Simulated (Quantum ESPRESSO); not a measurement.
# TbO (Fm-3m) in Quantum ESPRESSO: single point with PBE+U

Aim: the single point of TbO with PBE+U.

Program: Quantum ESPRESSO 7.5. These are calculated values, not measurements. Logs are shortened: lines on timing, memory, paths and dates and some standing lists are left out, and cuts for length are marked.

### Step 1. The crystal as given

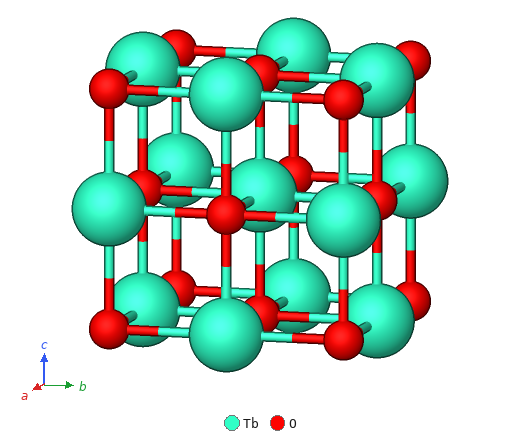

The structure, seen slightly off an axis (terbium teal, oxygen red).

The cell comes from a database or a generator and needn't be the stable form of this composition.

### Step 2. Single point, PBE+U, collinear spin, ferromagnetic start

Contents of pw.in:

```
&CONTROL
  calculation = 'scf'
  prefix = 'pwscf'
  outdir = './tmp'
  pseudo_dir = './pseudo'
  tprnfor = .true.
  tstress = .true.
  disk_io = 'nowf'
  verbosity = 'high'
/
&SYSTEM
  ibrav = 0
  nat = 2
  ntyp = 2
  ecutwfc = 50
  ecutrho = 396
  nbnd = 22
  occupations = 'smearing'
  smearing = 'gaussian'
  degauss = 0.00367493
  nspin = 2
  starting_magnetization(1) = 0.3158
  starting_magnetization(2) = 0
/
&ELECTRONS
  conv_thr = 8d-08
  electron_maxstep = 120
  mixing_beta = 0.3
  mixing_ndim = 12
/
ATOMIC_SPECIES
Tb   158.9254 Tb.paw.z_19.atompaw.wentzcovitch.v1.2.upf
O     15.9990 O.pbe-n-kjpaw_psl.0.1.UPF
CELL_PARAMETERS angstrom
   0.0000000000    2.3383845500    2.3383845500
   2.3383845500    0.0000000000    2.3383845500
   2.3383845500    2.3383845500    0.0000000000
ATOMIC_POSITIONS crystal
Tb     0.5000000000    0.5000000000    0.5000000000
O      0.0000000000    0.0000000000    0.0000000000
K_POINTS automatic
4 4 4 0 0 0
HUBBARD {ortho-atomic}
U Tb-4f 5.0
```

Potentials or basis: SSSP 1.3 efficiency PBE.

Started as:

```sh
OMP_NUM_THREADS=1 pw.x -in pw.in > pw.out
```

pw.out:

```text
This program is part of the open-source Quantum ESPRESSO suite
     for quantum simulation of materials; please cite
         "P. Giannozzi et al., J. Phys.:Condens. Matter 21 395502 (2009);
         "P. Giannozzi et al., J. Phys.:Condens. Matter 29 465901 (2017);
         "P. Giannozzi et al., J. Chem. Phys. 152 154105 (2020);
     in publications or presentations arising from this work. More details at

     file Tb.paw.z_19.atompaw.wentzcovitch.v1.2.upf: wavefunction(s)  6S 0P 5D 0D 4F 0F renormalized
     file O.pbe-n-kjpaw_psl.0.1.UPF: wavefunction(s)  2P renormalized
     Message from routine setup:
     using ibrav=0 with symmetry is DISCOURAGED, use correct ibrav instead

     G-vector sticks info
     --------------------
     sticks:   dense  smooth     PW     G-vecs:    dense   smooth      PW
     Sum        1069     547    163                22995     8291    1411

     Using Slab Decomposition

     bravais-lattice index     =            0
     lattice parameter (alat)  =       6.2493  a.u.
     unit-cell volume          =     172.5736 (a.u.)^3
     number of atoms/cell      =            2
     number of atomic types    =            2
     number of electrons       =        25.00
     number of Kohn-Sham states=           22
     kinetic-energy cutoff     =      50.0000  Ry
     charge density cutoff     =     396.0000  Ry
     scf convergence threshold =      8.0E-08
     mixing beta               =       0.3000
     number of iterations used =           12  plain     mixing
     Exchange-correlation= SLA  PW   PBX  PBC
                           (   1   4   3   4   0   0   0)
     Hubbard projectors: ortho-atomic
     Hubbard parameters of DFT+U (Dudarev formulation) in eV:
     U(Tb-4f) =  5.0000

     Internal variables: lda_plus_u =T, lda_plus_u_kind = 0

     Internal variables: orbital_resolved =F, hub_pot_fix =F, apply_U = F

     celldm(1)=   6.249277  celldm(2)=   0.000000  celldm(3)=   0.000000
     celldm(4)=   0.000000  celldm(5)=   0.000000  celldm(6)=   0.000000

     crystal axes: (cart. coord. in units of alat)
               a(1) = (   0.000000   0.707107   0.707107 )
               a(2) = (   0.707107   0.000000   0.707107 )
               a(3) = (   0.707107   0.707107   0.000000 )

     reciprocal axes: (cart. coord. in units 2 pi/alat)
               b(1) = ( -0.707107  0.707107  0.707107 )
               b(2) = (  0.707107 -0.707107  0.707107 )
               b(3) = (  0.707107  0.707107 -0.707107 )

     PseudoPot. # 1 for Tb read from file:
     Tb.paw.z_19.atompaw.wentzcovitch.v1.2.upf
     Pseudo is Projector augmented-wave + core cor, Zval = 19.0
     Generated using ATOMPAW code
     Shape of augmentation charge: BESSEL
     Using radial grid of 1111 points,  8 beta functions with:
                l(1) =   0
                l(2) =   0
                l(3) =   1
                l(4) =   1
                l(5) =   2
                l(6) =   2
                l(7) =   3
                l(8) =   3
     Q(r) pseudized with 0 coefficients

     PseudoPot. # 2 for O  read from file:
     O.pbe-n-kjpaw_psl.0.1.UPF
     Pseudo is Projector augmented-wave + core cor, Zval =  6.0
     Generated using "atomic" code by A. Dal Corso  v.5.0.99 svn rev. 10869
     Shape of augmentation charge: BESSEL
     Using radial grid of 1095 points,  4 beta functions with:
                l(1) =   0
                l(2) =   0
                l(3) =   1
                l(4) =   1
     Q(r) pseudized with 0 coefficients

     atomic species   valence    mass     pseudopotential
     Tb               19.00   158.92540     Tb( 1.00)
     O                 6.00    15.99900     O ( 1.00)

     Starting magnetic structure
     atomic species   magnetization
     Tb              0.316
[... 1402 lines left out ...]
     1.0000   1.0000   1.0000   1.0000   1.0000   1.0000   1.0000   1.0000
     1.0000   1.0000   1.0000   1.0000   1.0000   1.0000   1.0000   0.0000
     0.0000   0.0000   0.0000   0.0000   0.0000   0.0000

          k = 0.1768 0.1768-0.1768 (  1022 PWs)   bands (ev):

   -26.8999  -4.4105  -2.9683  -2.9683   0.7345  11.6793  11.9565  11.9565
    12.4500  12.4500  12.5696  13.4527  14.0285  14.4703  14.4703  21.1562
    22.3719  22.3719  22.9629  25.5819  25.5819  33.3067

     occupation numbers
     1.0000   1.0000   1.0000   1.0000   1.0000   1.0000   1.0000   1.0000
     1.0000   1.0000   1.0000   1.0000   1.0000   1.0000   1.0000   0.0000
     0.0000   0.0000   0.0000   0.0000   0.0000   0.0000
[... 29 lines left out ...]
     occupation numbers
     1.0000   1.0000   1.0000   1.0000   1.0000   1.0000   1.0000   1.0000
     1.0000   1.0000   1.0000   1.0000   1.0000   1.0000   1.0000   1.0000
     0.0000   0.0000   0.0000   0.0000   0.0000   0.0000

          k = 0.0000-0.3536 0.3536 (  1029 PWs)   bands (ev):

   -26.8106  -4.7846  -3.5727  -3.0381   1.0331  11.9309  12.1490  12.1556
    12.3505  12.4363  12.4862  13.0875  13.5905  13.5991  14.7393  21.4965
    22.8625  23.5030  24.6165  27.9374  29.0197  32.2606

     occupation numbers
     1.0000   1.0000   1.0000   1.0000   1.0000   1.0000   1.0000   1.0000
     1.0000   1.0000   1.0000   1.0000   1.0000   1.0000   1.0000   0.0000
     0.0000   0.0000   0.0000   0.0000   0.0000   0.0000
[... 18 lines left out ...]
     occupation numbers
     1.0000   1.0000   1.0000   1.0000   1.0000   1.0000   1.0000   1.0000
     1.0000   1.0000   1.0000   1.0000   1.0000   1.0000   1.0000   0.0000
     0.0000   0.0000   0.0000   0.0000   0.0000   0.0000

 ------ SPIN DOWN ----------

          k = 0.0000 0.0000 0.0000 (   965 PWs)   bands (ev):

   -24.3852  -0.9427  -0.9427  -0.9427  -0.5628  15.0370  15.0370  15.0370
    16.3594  20.6728  21.3835  21.3835  21.3835  21.6892  21.6892  21.6892
    22.2487  22.2487  22.2487  24.2229  24.2229  30.0902

     occupation numbers
     1.0000   1.0000   1.0000   1.0000   1.0000   1.0000   1.0000   1.0000
     1.0000   0.0000   0.0000   0.0000   0.0000   0.0000   0.0000   0.0000
     0.0000   0.0000   0.0000   0.0000   0.0000   0.0000

          k = 0.1768 0.1768-0.1768 (  1022 PWs)   bands (ev):

   -24.2743  -3.1233  -1.0199  -1.0199   1.4133  13.3131  14.0015  14.0015
    16.4023  21.3005  21.7020  21.7020  22.1191  22.1191  22.1229  22.4078
    23.2472  23.2472  23.4426  26.6004  26.6004  33.9176

     occupation numbers
     1.0000   1.0000   1.0000   1.0000   1.0000   1.0000   1.0000   1.0000
     1.0000   0.0000   0.0000   0.0000   0.0000   0.0000   0.0000   0.0000
     0.0000   0.0000   0.0000   0.0000   0.0000   0.0000
[... 29 lines left out ...]
     occupation numbers
     1.0000   1.0000   1.0000   1.0000   1.0000   1.0000   1.0000   1.0000
     1.0000   0.9167   0.0000   0.0000   0.0000   0.0000   0.0000   0.0000
     0.0000   0.0000   0.0000   0.0000   0.0000   0.0000

          k = 0.0000-0.3536 0.3536 (  1029 PWs)   bands (ev):

   -24.1621  -3.5422  -1.7522  -1.0933   1.7018  12.6972  13.4195  14.6387
    16.6887  21.0594  21.5927  21.7632  22.0237  22.1136  22.3595  22.6731
    23.4333  24.4281  25.5099  28.9241  29.9935  33.0281

     occupation numbers
     1.0000   1.0000   1.0000   1.0000   1.0000   1.0000   1.0000   1.0000
     1.0000   0.0000   0.0000   0.0000   0.0000   0.0000   0.0000   0.0000
     0.0000   0.0000   0.0000   0.0000   0.0000   0.0000
[... 18 lines left out ...]
     occupation numbers
     1.0000   1.0000   1.0000   1.0000   1.0000   1.0000   1.0000   1.0000
     1.0000   0.0000   0.0000   0.0000   0.0000   0.0000   0.0000   0.0000
     0.0000   0.0000   0.0000   0.0000   0.0000   0.0000

     the Fermi energy is    20.0360 ev

!    total energy              =    -770.62186489 Ry
     total all-electron energy =      -879.468757 Ry
     estimated scf accuracy    <       0.00000001 Ry
     smearing contrib. (-TS)   =      -0.00014940 Ry
     internal energy E=F+TS    =    -770.62171549 Ry

     The total energy is F=E-TS. E is the sum of the following terms:
     one-electron contribution =     -84.83520222 Ry
     hartree contribution      =      65.23687142 Ry
     xc contribution           =     -33.61950316 Ry
     ewald contribution        =    -234.06802117 Ry
     Hubbard energy            =       0.05999740 Ry
     one-center paw contrib.   =    -483.39585776 Ry
      -> PAW hartree energy AE =     243.66060771 Ry
      -> PAW hartree energy PS =    -231.10076923 Ry
      -> PAW xc energy AE      =    -527.85160199 Ry
      -> PAW xc energy PS      =      31.89590575 Ry
      -> total E_H with PAW    =      77.79670990 Ry
      -> total E_XC with PAW   =    -529.57519940 Ry

     total magnetization       =     6.03 Bohr mag/cell
     absolute magnetization    =     6.09 Bohr mag/cell

     convergence has been achieved in  13 iterations

     Forces acting on atoms (cartesian axes, Ry/au):

     atom    1 type  1   force =    -0.00000000   -0.00000000    0.00000000
     atom    2 type  2   force =     0.00000000    0.00000000    0.00000000
     The non-local contrib.  to forces
     atom    1 type  1   force =     0.00000000   -0.00000000    0.00000000
     atom    2 type  2   force =    -0.00000000   -0.00000000   -0.00000000
     The ionic contribution  to forces
     atom    1 type  1   force =     0.00000000    0.00000000    0.00000000
     atom    2 type  2   force =     0.00000000    0.00000000    0.00000000
     The local contribution  to forces
     atom    1 type  1   force =    -0.00000000   -0.00000000   -0.00000000
     atom    2 type  2   force =     0.00000000    0.00000000    0.00000000
     The core correction contribution to forces
     atom    1 type  1   force =    -0.00000000   -0.00000000   -0.00000000
     atom    2 type  2   force =     0.00000000   -0.00000000    0.00000000
     The Hubbard contrib.    to forces
     atom    1 type  1   force =     0.00000000    0.00000000    0.00000000
     atom    2 type  2   force =    -0.00000000    0.00000000   -0.00000000
     The SCF correction term to forces
     atom    1 type  1   force =    -0.00000000   -0.00000000   -0.00000000
     atom    2 type  2   force =    -0.00000000   -0.00000000   -0.00000000

     Total force =     0.000000     Total SCF correction =     0.000000

     Computing stress (Cartesian axis) and pressure

          total   stress  (Ry/bohr**3)                   (kbar)     P=      659.99
   0.00448649   0.00000000  -0.00000000          659.99        0.00       -0.00
   0.00000000   0.00448649  -0.00000000            0.00      659.99       -0.00
  -0.00000000  -0.00000000   0.00448649           -0.00       -0.00      659.99

     kinetic stress (kbar)  23272.11      0.00      0.00
                                0.00  23272.11      0.00
                                0.00      0.00  23272.11

     local   stress (kbar)  13793.57     -0.00      0.00
                               -0.00  13793.57      0.00
                                0.00      0.00  13793.57

     nonloc. stress (kbar)  24109.31      0.00      0.00
                                0.00  24109.31      0.00
                                0.00      0.00  24109.31

     hartree stress (kbar)  18536.39      0.00      0.00
                                0.00  18536.39      0.00
                                0.00      0.00  18536.39

     exc-cor stress (kbar)  -8673.08     -0.00      0.00
                               -0.00  -8673.08      0.00
                                0.00      0.00  -8673.08

     corecor stress (kbar)   -372.75     -0.00     -0.00
                               -0.00   -372.75      0.00
                               -0.00      0.00   -372.75

     ewald   stress (kbar) -66508.03      0.00      0.00
                                0.00 -66508.03      0.00
                                0.00      0.00 -66508.03

     hubbard stress (kbar)  -3497.54     -0.00      0.00
                               -0.00  -3497.54     -0.00
                                0.00     -0.00  -3497.54

     DFT-D   stress (kbar)      0.00      0.00      0.00
                                0.00      0.00      0.00
                                0.00      0.00      0.00

     XDM     stress (kbar)      0.00      0.00      0.00
                                0.00      0.00      0.00
                                0.00      0.00      0.00

     dft-nl  stress (kbar)      0.00      0.00      0.00
                                0.00      0.00      0.00
                                0.00      0.00      0.00

     TS-vdW  stress (kbar)      0.00      0.00      0.00
                                0.00      0.00      0.00
                                0.00      0.00      0.00

     MDB     stress (kbar)      0.00      0.00      0.00
                                0.00      0.00      0.00
                                0.00      0.00      0.00

     3D-RISM stress (kbar)      0.00      0.00      0.00
                                0.00      0.00      0.00
                                0.00      0.00      0.00

=------------------------------------------------------------------------------=
   JOB DONE.
=------------------------------------------------------------------------------=
```

It took 46 s on 1 thread of Arm Neoverse V1, shared host; peak memory 0.27 GiB.

What came out:

| Quantity | Value |
| --- | --- |
| Free energy | -10484.8446 eV |
| Pressure | 66.0 GPa |
| Band gap on the k mesh | none (metal or under the smearing width) |
| Net moment | 6.03 μB per cell |
| Absolute moment | 6.09 μB per cell |
| Site moments | Tb +5.90; O -0.02 μB |
| Valence electrons inside the program's atomic spheres | Tb 15.15; O 6.31 |

Eigenvalues of the final occupation matrices:
| site | spin | trace | eigenvalues |
| --- | --- | --- | --- |
| Tb 1 4f | 1 | 6.82 | 0.96 0.97 0.97 0.97 0.98 0.98 0.98 |
| Tb 1 4f | 2 | 1.08 | 0.01 0.01 0.01 0.03 0.03 0.03 0.96 |

Caveat: the k mesh is coarse (spacing up to 0.58 Å⁻¹), so the values aren't converged; the magnetic or orbital state may not be the lowest; a pressure of tens of GPa on the cell as given is suspect, and the run, the potentials or the cell itself is likely at fault; spin-orbit coupling is left out, which moves the levels of the heavy elements. The state reached can hang on the start; a lower one may exist.
